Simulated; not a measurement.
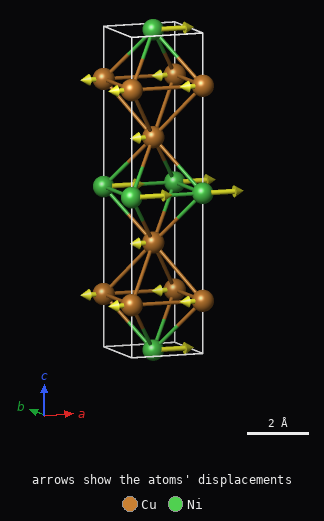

One vibrational mode of crystalline Cu$_{2}$Ni (a generated structure) at the zone centre. The yellow arrows give the relative displacements of the atoms. A ball-and-stick model of the conventional cell (2 times the calculation's cell), seen slightly off an axis. Lengths and directions refer to the drawn axes.

Computed with DFT PBE, scalar-relativistic, plane waves, PAW. Set-up: plane-wave cutoff 420 eV; k-point mesh 20 × 20 × 20; occupations fermi dirac; smearing width 0.15 eV; no spin polarisation.

The frequencies depend somewhat on the k-mesh and the smearing.

Question: Describe the mode and give its frequency.

Answer: This is the E_u mode (doubly degenerate; one member of the set is drawn) at 170 cm⁻¹, optical level 2 of 4, counted from below, infrared-active by symmetry. The Ni sublattice moves against the Cu sublattice, along a; the kinetic energy is shared as Ni 68 %, Cu 32 %. In this calculation the crystal has no gap, so free carriers would screen its infrared response.

Limits of the set-up: an element that often carries a moment was run without spin polarisation.

Cost: the PBE phonon run behind this took 61 min (wall time) on 4 threads of Arm Neoverse N1, with a peak memory of 5.3 GiB. Launch command: `dft run input.yaml --threads 4 --pin off --max-ram 8192MiB --backend cpu --events-out ev --progress --plain --runs-dir out`. The host was shared, so the time is rough. The program was a development build.
